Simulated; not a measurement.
System: Cd₂TeSe (ordered alloy on wurtzite lattice), space group P3m1 (No. 156), 4 atoms in the cell, relaxed with r2SCAN; a = 4.489 Å, c = 7.341 Å (hexagonal axes). Starting point: PBE, built-in PAW set, no spin polarisation, no spin-orbit coupling, 6×6×2 k mesh, 420 eV cutoff, fixed occupations. Many-body step: G0W0 with empty bands 382, screening cutoff 120 eV and frequency treatment contour deformation.

In PBE the smallest gap over these k points is 0.21 eV, with direct gaps of 0.21 eV at Γ, 1.64 eV at A and 3.28 eV at M.

What does G0W0 give?

Over the k points that were corrected, the smallest gap goes from 0.21 eV in PBE (direct at Γ) to 0.71 eV in G0W0 (direct at Γ), a change of +0.50 eV. Counted from the valence top, the lowest empty level moves by +0.50 eV at Γ, +0.54 eV at A and +0.54 eV at M; over the 9 points that were corrected the shifts run from +0.48 to +0.59 eV: a spread of 0.11 eV on a mean of 0.53 eV, so one scissor shift describes this level only roughly. The quasiparticle weight (renormalisation factor) lies between 0.68 and 0.72 for the top filled and first empty levels.

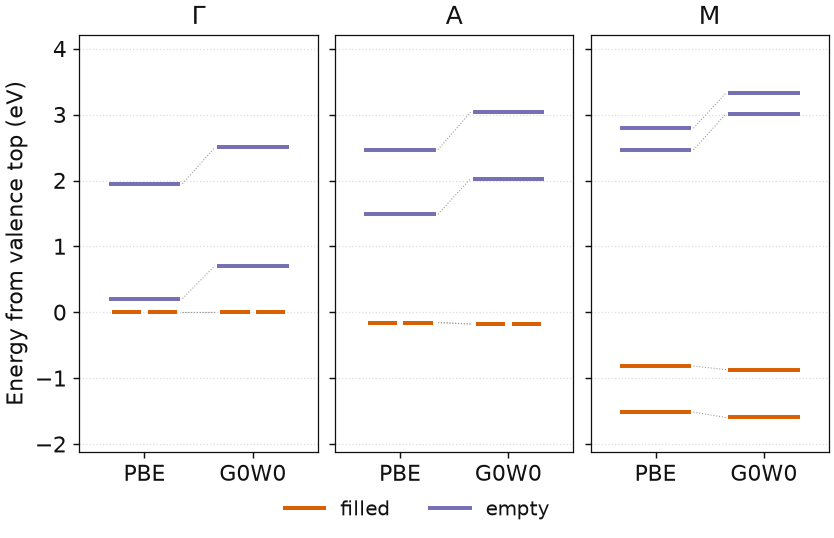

Levels at Γ, A and M in PBE and in G0W0, each set counted from its own valence top.

```
k point  PBE direct gap (eV)  G0W0 direct gap (eV)
      Γ                 0.21                  0.71
      A                 1.64                  2.20
      M                 3.28                  3.88
```

The k mesh is coarse (spacing up to 0.43 Å⁻¹), so the values aren't converged. The filled d shell of Cd makes such GW gaps lie low. The GW screening of so narrow a gap isn't settled on this k mesh. Spin-orbit coupling is left out, which matters for Te and Se. The cell was built by a generator and needn't be a form met in nature. Bands, cutoffs and mesh are finite, so these values aren't at the basis limit.

Run time: the run behind this (4 atoms in its input) needed 23 min (wall time) on 2 threads of Arm Neoverse V1, with a peak memory of 1.5 GiB. Launch command: `dft run input.yaml --threads 2 --pin off --max-ram 2211MiB --backend cpu --events-out ev --progress --plain --runs-dir out`. The host was shared, so the time is rough. The program was a development build.
